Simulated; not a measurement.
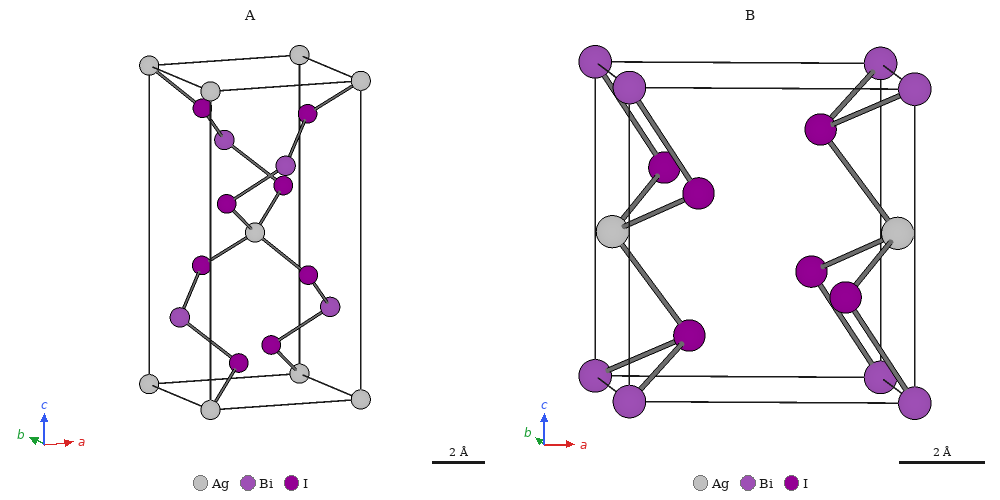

Two structures of AgBiI4, each relaxed to rest (conventional cells in solid outline, small ones repeated, not to one scale). Method: DFT, PBEsol, plane waves, PAW, without spin polarisation.

Question: Name structures A and B.

Answer: A: 12 atoms a cell on a body-centred tetragonal lattice, I-4. B: 6 atoms a cell on a primitive monoclinic lattice, P2/m.

Question: Which structure wins energetically, and by what margin?

Answer: B is lower, by 92 meV/atom at this level of theory (energies at zero smearing). Volumes: A 42.1, B 36.9 Å³/atom.

One or both may be structure types tried for this composition rather than known phases.

Cost: of two timed runs behind this (PBEsol relaxation), the shorter took 89 s of wall time and the longer 2.4 min, on 2 threads of Arm Neoverse V1 or Intel Xeon 6975P-C (Granite Rapids). Shared hosts; development build.
